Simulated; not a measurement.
In$_{16}$Sb$_{15}$N, 64 atoms, a = 12.83 Å, b = 12.83 Å, c = 12.83 Å, α = 90.00°, β = 90.00°, γ = 90.00°.

Space group I-43m; a generated structure, not necessarily the stable one.

Computed with DFT PBEsol, scalar-relativistic, plane waves, PAW.

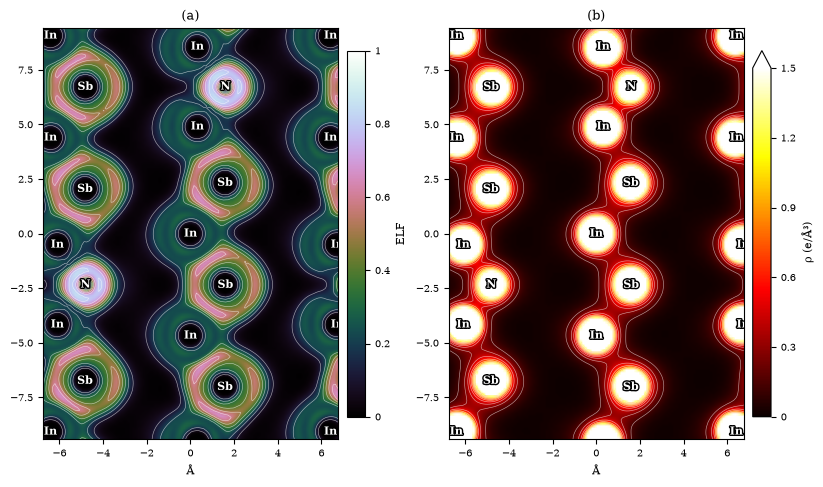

In$_{16}$Sb$_{15}$N. (a) electron localisation function; (b) valence charge density (pseudo) on the (011) plane of the conventional cell.

Core electrons are frozen (PAW), and the valence fields are smoothed inside the atomic spheres.

Q: What do the fields say about this system?

A:
- Atoms in the plane: In, N and Sb.
- In–N (2.24 Å): the density is about 0.51 e/Å³ at the midpoint; the ELF peaks at about 0.85 in the valence shell of N, 0.7 Å from its nucleus, and is about 0.25 at the midpoint: no shared electron pair shows on this line.
- In–Sb (2.83 Å): ρ at the midpoint is about 0.35 e/Å³; the ELF peaks at about 0.65 between the atoms.
- Between the atoms the lowest density in this plane is 0.009 e/Å³.

Q: Does the calculation give a band gap?

A: It has no gap at the Fermi level at this level of theory.

The run behind this (32 atoms in its input) took 78 s of wall time on 8 threads of Arm Neoverse V1, with a peak memory of 7.3 GiB. Launch command: `dft run input.yaml --threads 8 --pin off --max-ram 22528MiB --backend cpu --events-out ev --progress --plain --runs-dir out`. The host was shared with other jobs. The program was a development build.
